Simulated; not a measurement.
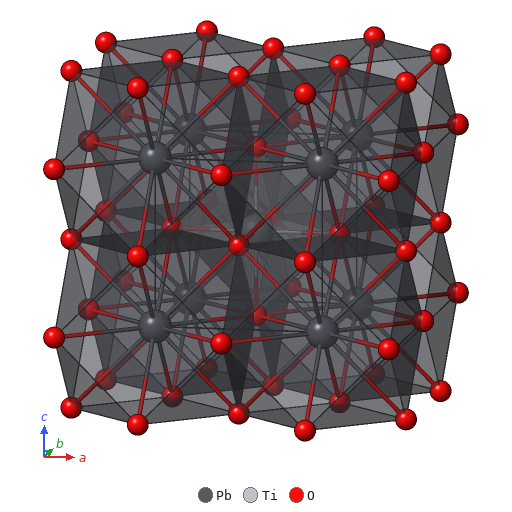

System: TiPbO₃, space group Pm-3m (No. 221) (cell built by us, not taken from a database). The picture shows the conventional cell.

The given structure:
```
Pb Ti O
1.0
     3.94090    0.00000    0.00000
     0.00000    3.94090    0.00000
     0.00000    0.00000    3.94090
Pb Ti O
1 1 3
Direct
  0.00000 0.00000 0.00000
  0.50000 0.50000 0.50000
  0.50000 0.50000 0.00000
  0.50000 0.00000 0.50000
  0.00000 0.50000 0.50000
```

Computed with an electronic-structure code: infrared-active and silent optical phonons at the zone centre of an insulator with atoms at rest in the given cell, intensity summed over the level, zero macroscopic field, imaginary frequencies are negative; PAW. Level: PBE with D3(BJ), no spin polarisation.

- wave cutoff: 420 eV
- k mesh: 8×8×8
- occupations: fixed
- pressure: −0.1 GPa

Describe the result: the infrared spectrum of the zone-centre phonons.

Three modes are imaginary, the softest at 165.3i cm⁻¹, so the structure is dynamically unstable. The strongest infrared line is at 478.5 cm⁻¹, followed by 99.7 (21 % of it).

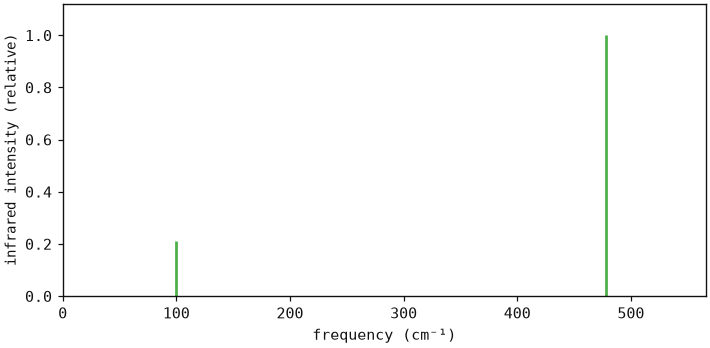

The spectrum is scaled to its strongest line. These are zero-field (TO) frequencies; inactive modes don't show. Modes with imaginary frequency are left out of the spectrum.

Limits of the calculation: response not fully shown to be converged on the k mesh.

Timing: the PBE+D3(BJ) phonon run behind this needed 59 s (wall time) on 2 threads of Intel Xeon 6975P-C (Granite Rapids), with a peak memory of 1.4 GiB. Command: `dft run input.yaml --threads 2 --pin off --max-ram 7168MiB --backend cpu --events-out ev --progress --plain --runs-dir out`. The host was shared with other jobs. The program was a development build.
